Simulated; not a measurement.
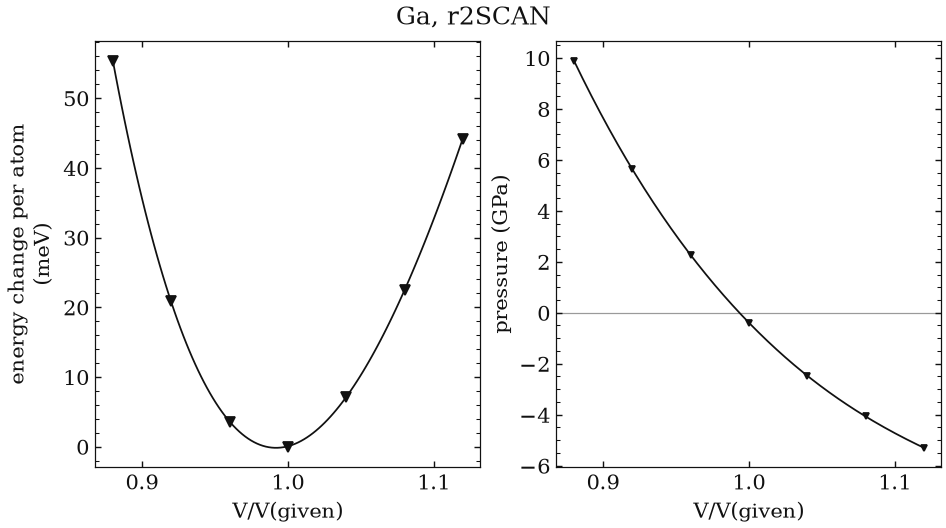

The plot gives the computed energy change per atom and pressure against V/V(given) for Ga, space group Fm-3m (No. 225).

Cell as given: a = 2.937 Å, b = 2.937 Å, c = 2.937 Å, α = 60.00°, β = 60.00°, γ = 60.00°; 1 atom.

Computed with an electronic-structure code: plane-wave DFT, scalar-relativistic PAW made under PBE with cores redone for the functional, no dispersion; the given relaxed cell is scaled uniformly, energy at zero smearing counts from the unscaled cell, pressure at the given Fermi-Dirac smearing is positive in compression. Level: r2SCAN, no spin polarisation.

wave cutoff 500 eV; smearing width 0.1 eV; k mesh 15×15×15.

V(given) is 17.92 Å³/atom.

Question: How stiff is the solid, and where is its volume at rest?

Answer: A third-order Birch–Murnaghan fit gives V0 = 17.78 Å³/atom, B0 = 61.6 GPa and B′ = 5.1.

Question: What does the pressure do across the range?

Answer: It falls from 9.90 GPa at V/V(given) 0.88 to −5.30 GPa at 1.12, and changes sign near 0.99.

Time and hardware: 7 timed runs behind this (r2SCAN equation of state) needed 4.3 to 8.4 s of wall time each (median 6 s), on one thread of Intel Xeon Platinum 8259CL (Skylake/Cascade Lake). The hosts were shared with other jobs. The program was a development build.
